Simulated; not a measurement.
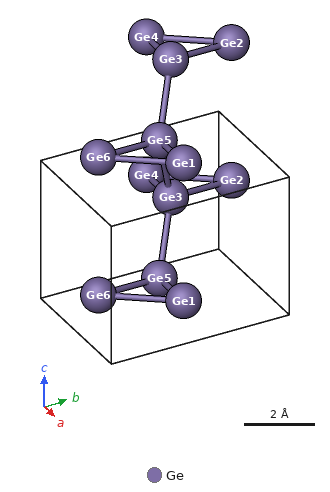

Figure 1. The structure as given in the input (ball-and-stick view of the cell of the calculation, repeated 1 × 1 × 2, seen slightly off an axis; atoms are numbered from 1 in the order of the input).

## Ge: one change and its effect

System: Ge (P6₃/mmc, 6 atoms in the cell).
Method of run A: DFT, PBE, plane waves, PAW, no spin polarisation.

The structure was made by a generator, so it may or may not be a known phase. Text and figures count atoms from 1; the logs count them from 0 in places.

### Input file, run A
```yaml
crystal:
  lattice:
    - [7.4078205372, 0.0, 0.0]
    - [-3.7039102686, 6.4153607719, 0.0]
    - [0.0, 0.0, 4.1312277168]
  atoms:
    - { symbol: Ge, position: [0.8946345672, 0.4473172836, 0.25] }
    - { symbol: Ge, position: [0.4473172836, 0.8946345672, 0.75] }
    - { symbol: Ge, position: [0.4473172836, 0.5526827164, 0.75] }
    - { symbol: Ge, position: [0.1053654328, 0.5526827164, 0.75] }
    - { symbol: Ge, position: [0.5526827164, 0.4473172836, 0.25] }
    - { symbol: Ge, position: [0.5526827164, 0.1053654328, 0.25] }
basis:
  ecutwfc: 420
kpoints:
  mp_grid: { grid: [6, 6, 10] }
hamiltonian:
  xc: pbe
scf:
  occupations: { method: gaussian, width: 0.1 }
  algorithm: direct_min
output:
  forces: true
  eigenvalues: true
  stress: true
relax:
  adjacent_minimum: "off"
  f_tol: 0.01
  max_steps: 80
  cell: { stress_tol: 0.05 }
```

Launched with:
```bash
dft run input.yaml --threads 1 --pin off --max-ram 2048MiB --backend cpu --events-out ev --progress --plain --runs-dir out
```

Hardware: 1 thread of Arm Neoverse V1, 24 GiB of memory available, shared host.

### Output, shortened to warnings, some set-up lines, iterations and results (run A)
```
Basis set: ecut = 420 eV, 3901 PW (Γ), exchange–correlation on 100×100×60 points (8 copies of the dense FFT grid, shifted against one another)
Symmetry: 24 space group operations
k-points: 42 of 360
Initial density: superposition of atomic densities (neutral atoms: chi_scale 0, normalization atom), corrected by the library's trained network
[...]
SCF iter   1: F=—  HF=-25768.037436 eV  |F-HF|=—  |Δ(HF+E_count)|=         —  Δρ=2.49e-3  dr2=1.14e-2  ethr=1.77e-3  ⟨swp⟩=7.6  Hψ=8206  notcnv=0
SCF iter   2: F=—  HF=-25768.040223 eV  |F-HF|=—  |Δ(HF+E_count)|=   2.79e-3  Δρ=5.56e-4  dr2=6.58e-4  ethr=7.30e-7  ⟨swp⟩=3.1  Hψ=9742  notcnv=0
SCF iter   3: F=—  HF=-25768.039865 eV  |F-HF|=—  |Δ(HF+E_count)|=   3.58e-4  Δρ=9.27e-5  dr2=1.31e-5  ethr=7.30e-7  ⟨swp⟩=3.0  Hψ=5659  notcnv=0
SCF iter   4: F=—  HF=-25768.039848 eV  |F-HF|=—  |Δ(HF+E_count)|=   1.68e-5  Δρ=8.69e-6  dr2=1.25e-7  ethr=1.55e-8  ⟨swp⟩=3.0  Hψ=4167  notcnv=0
SCF iter   5: F=-25768.039848 eV  HF=-25768.039848 eV  |F-HF|=5.29e-8  |Δ(HF+E_count)|=   8.14e-8  Δρ=4.04e-6  dr2=1.38e-8  ethr=1.49e-10  ⟨swp⟩=4.0  Hψ=7177  notcnv=0
SCF 1 converged in 5 iterations: F = -25768.039848 eV  dr2 = 1.38e-8
relax step   1: F+E_penalty+E_count = -25768.03984824 eV  Δ(F+E_penalty+E_count) = +0.000e0 eV  max|allowed force component| = 6.705e-3 eV/Å  Δτ_max = 0.0000 Å  P = -0.020 …
SCF iter   1: F=—  HF=-25768.039848 eV  |F-HF|=—  |Δ(HF+E_count)|=         —  Δρ=4.44e-6  dr2=1.79e-8  ethr=2.48e-6  ⟨swp⟩=15.0  Hψ=16594  notcnv=3
SCF iter   2: F=—  HF=-25768.039848 eV  |F-HF|=—  |Δ(HF+E_count)|=   7.05e-7  Δρ=4.69e-6  dr2=2.74e-8  ethr=2.13e-11  ⟨swp⟩=5.6  Hψ=9087  notcnv=0
SCF iter   3: F=—  HF=-25768.039848 eV  |F-HF|=—  |Δ(HF+E_count)|=   2.84e-8  Δρ=2.06e-6  dr2=5.24e-9  ethr=2.13e-11  ⟨swp⟩=4.0  Hψ=7207  notcnv=0
SCF iter   4: F=—  HF=-25768.039848 eV  |F-HF|=—  |Δ(HF+E_count)|=   8.24e-9  Δρ=9.47e-8  dr2=4.57e-11  ethr=1.00e-12  ⟨swp⟩=2.0  Hψ=7824  notcnv=0
SCF iter   5: F=-25768.039848 eV  HF=-25768.039848 eV  |F-HF|=7.28e-12  |Δ(HF+E_count)|=  1.46e-11  Δρ=5.96e-9  dr2=1.25e-13  ethr=1.00e-12  ⟨swp⟩=2.0  Hψ=3912  notcnv=0
SCF 2 converged in 5 iterations: F = -25768.039848 eV  dr2 = 1.25e-13
relax step   2: F+E_penalty+E_count = -25768.03984827 eV  Δ(F+E_penalty+E_count) = -2.883e-8 eV  max|allowed force component| = 6.704e-3 eV/Å  Δτ_max = 0.0000 Å  P = -0.020 …
basis re-selected at this cell: Δ(F+E_penalty+E_count) = -2.883e-8 eV, ΔP = +0.000 GPa vs the last step (what re-selecting the basis moved, of the pressure what is left beyond the Pulay correction that the steps carried, after the strain that the cell walked since its last selection, with what the …
SCF converged after 5 iterations
Stability not checked: this state was not tested for a lower state beside it, because a direct minimisation reached the state, and no test of it is asked (direct_minimisation; see scf.lower_state_search)
Free energy (F): -25768.039848 eV
Harris-Foulkes:  -25768.039848 eV  (|F-HF|=7.28e-12)
Internal energy: -25768.037503 eV  (E = F + TS)
E sigma→0 (E₀):  -25768.038676 eV
Entropy (-TS):   -0.002345 eV (-0.391 meV/atom)
Fermi energy:    4.718283 eV
--- Per-component energies (eV) ---
  E_band       = -1225.019461
  E_kinetic    = 662.925588
  E_local      = -19101.653774  (includes V_loc(G=0)·N_el)
  E_nonlocal   = 2506.286303
  E_hartree    = 8479.792031
  E_xc         = -450.167558
  E_vxc        = -382.965297  (∫ρ·V_xc dr)
  E_paw        = -12114.635064  (= ΣΔE_a)
  E_vpaw       = -1869.198247  (= ΣTr[D̂ρ^β])
  E_aug_tail   = 0.001926  (compensation charges beyond the density's cutoff)
  E_ewald      = -5750.586955
  E_smearing   = -0.002345  (= −TS)
  E_closure    = 0.000000  (closes the sum)
  Σ components = -25768.039848   (vs F -25768.039848, Δ=0.00e0)
--- Forces (eV/Å), atoms counted from 1 ---
  atom   1  Ge    -0.00580614    -0.00335217     0.00000000
  atom   2  Ge     0.00000000    -0.00670435     0.00000000
  atom   3  Ge    -0.00580614     0.00335217     0.00000000
  atom   4  Ge     0.00580614     0.00335217     0.00000000
  atom   5  Ge     0.00580614    -0.00335217     0.00000000
  atom   6  Ge    -0.00000000     0.00670435     0.00000000
  max |Σ_I F_I| component: 1.99e-17 eV/Å
--- Stress (GPa, compression-positive) ---
       -0.006907       0.000000       0.000000
        0.000000      -0.006907       0.000000
        0.000000       0.000000      -0.046990
  P = ⅓ Tr σ = -0.0203 GPa (-0.203 kbar)
--- Relaxed structure (1 steps of the walk, 1 accepted, 1 SCFs on fresh bases) ---
  F+E_penalty+E_count = -25768.03984827 eV   max|allowed force component| = 6.704e-3 eV/Å   (the final SCF, on the basis selected at the relaxed cell)
  cell:  # Å, volume = 196.3318 Å³
[...]
```

For run B the input was changed thus:
```diff
-  algorithm: direct_min
```

Predict how the results change.

Both reach the same energy, so the change doesn't alter the result. On the same kind of shared host run B took about 0.28 times as long.

### Output, shortened to warnings, some set-up lines, iterations and results (run B)
```
Basis set: ecut = 420 eV, 3901 PW (Γ), exchange–correlation on 100×100×60 points (8 copies of the dense FFT grid, shifted against one another)
Symmetry: 24 space group operations
k-points: 42 of 360
Initial density: superposition of atomic densities (neutral atoms: chi_scale 0, normalization atom), corrected by the library's trained network
[...]
SCF iter   1: F=—  HF=-25768.040981 eV  |F-HF|=—  |Δ(HF+E_count)|=         —  Δρ=2.49e-3  dr2=1.10e-2  ethr=1.77e-3  ⟨swp⟩=6.1  Hψ=7558  notcnv=0
SCF iter   2: F=—  HF=-25768.039275 eV  |F-HF|=—  |Δ(HF+E_count)|=   1.71e-3  Δρ=1.60e-3  dr2=5.49e-3  ethr=1.31e-5  ⟨swp⟩=1.4  Hψ=2503  notcnv=0  defer=1
SCF iter   3: F=—  HF=-25768.039924 eV  |F-HF|=—  |Δ(HF+E_count)|=   6.49e-4  Δρ=3.19e-4  dr2=2.98e-4  ethr=6.53e-6  ⟨swp⟩=2.0  Hψ=2628  notcnv=0  defer=1
SCF iter   4: F=—  HF=-25768.039839 eV  |F-HF|=—  |Δ(HF+E_count)|=   8.54e-5  Δρ=8.91e-5  dr2=1.69e-5  ethr=3.54e-7  ⟨swp⟩=2.8  Hψ=3806  notcnv=0  defer=1
SCF iter   5: F=—  HF=-25768.039847 eV  |F-HF|=—  |Δ(HF+E_count)|=   8.01e-6  Δρ=2.90e-5  dr2=1.57e-6  ethr=2.01e-8  ⟨swp⟩=3.0  Hψ=3835  notcnv=0  defer=1
[... 5 lines ...]
SCF iter   2: F=—  HF=-25768.039848 eV  |F-HF|=—  |Δ(HF+E_count)|=   1.92e-6  Δρ=1.05e-6  dr2=1.53e-9  ethr=7.55e-12  ⟨swp⟩=3.1  Hψ=5129  notcnv=0
SCF iter   3: F=—  HF=-25768.039848 eV  |F-HF|=—  |Δ(HF+E_count)|=   2.25e-9  Δρ=5.25e-7  dr2=3.95e-10  ethr=1.83e-12  ⟨swp⟩=2.8  Hψ=3943  notcnv=0
SCF iter   4: F=-25768.039848 eV  HF=-25768.039848 eV  |F-HF|=3.27e-11  |Δ(HF+E_count)|=   1.04e-9  Δρ=1.00e-7  dr2=9.88e-12  ethr=1.00e-12  ⟨swp⟩=4.5  Hψ=7727  notcnv=0
SCF 2 converged in 4 iterations: F = -25768.039848 eV  dr2 = 9.88e-12
relax step   2: F+E_penalty+E_count = -25768.03984827 eV  Δ(F+E_penalty+E_count) = -4.235e-9 eV  max|allowed force component| = 6.704e-3 eV/Å  Δτ_max = 0.0000 Å  P = -0.020 …
basis re-selected at this cell: Δ(F+E_penalty+E_count) = -4.235e-9 eV, ΔP = -0.000 GPa vs the last step (what re-selecting the basis moved, of the pressure what is left beyond the Pulay correction that the steps carried, after the strain that the cell walked since its last selection, with what the …
SCF converged after 4 iterations
Free energy (F): -25768.039848 eV
Harris-Foulkes:  -25768.039848 eV  (|F-HF|=3.27e-11)
Internal energy: -25768.037503 eV  (E = F + TS)
E sigma→0 (E₀):  -25768.038676 eV
Entropy (-TS):   -0.002345 eV (-0.391 meV/atom)
Fermi energy:    4.718284 eV
--- Per-component energies (eV) ---
  E_band       = -1225.019172
  E_kinetic    = 662.925601
  E_local      = -19101.653580  (includes V_loc(G=0)·N_el)
  E_nonlocal   = 2506.286308
  E_hartree    = 8479.791865
  E_xc         = -450.167560
  E_vxc        = -382.965300  (∫ρ·V_xc dr)
  E_paw        = -12114.635108  (= ΣΔE_a)
  E_vpaw       = -1869.198324  (= ΣTr[D̂ρ^β])
  E_aug_tail   = 0.001926  (compensation charges beyond the density's cutoff)
  E_ewald      = -5750.586955
  E_smearing   = -0.002345  (= −TS)
  E_closure    = -0.000000  (closes the sum)
  Σ components = -25768.039848   (vs F -25768.039848, Δ=0.00e0)
--- Forces (eV/Å), atoms counted from 1 ---
  atom   1  Ge    -0.00580615    -0.00335218     0.00000000
  atom   2  Ge    -0.00000000    -0.00670436     0.00000000
  atom   3  Ge    -0.00580615     0.00335218     0.00000000
  atom   4  Ge     0.00580615     0.00335218     0.00000000
  atom   5  Ge     0.00580615    -0.00335218     0.00000000
  atom   6  Ge     0.00000000     0.00670436     0.00000000
  max |Σ_I F_I| component: 1.04e-17 eV/Å
--- Stress (GPa, compression-positive) ---
       -0.006906       0.000000       0.000000
        0.000000      -0.006906       0.000000
        0.000000       0.000000      -0.046990
  P = ⅓ Tr σ = -0.0203 GPa (-0.203 kbar)
--- Relaxed structure (1 steps of the walk, 1 accepted, 1 SCFs on fresh bases) ---
  F+E_penalty+E_count = -25768.03984827 eV   max|allowed force component| = 6.704e-3 eV/Å   (the final SCF, on the basis selected at the relaxed cell)
  cell:  # Å, volume = 196.3318 Å³
    - [7.40782053720503, 0.0, 0.0]
    - [-3.703910268602515, 6.415360771895644, 0.0]
    - [0.0, 0.0, 4.1312277168]
  atoms:
    - { symbol: Ge, position: [0.8946345672000002, 0.4473172836000001, 0.25] }
[...]
```

### The two runs side by side

| quantity | run A | run B |
| --- | --- | --- |
| outcome | converged | converged |
| free energy per atom (eV) | −4294.6733 | −4294.6733 |
| gap on the mesh (eV) | 0.00 | 0.00 |
| pressure (GPa) | −0.02 | −0.02 |
| largest force (eV/Å) | 0.007 | 0.007 |
| irreducible k-points | 42 | 42 |
| SCF iterations | – | 11 |
| wall time (shared host) | 3.3 min | 55 s |
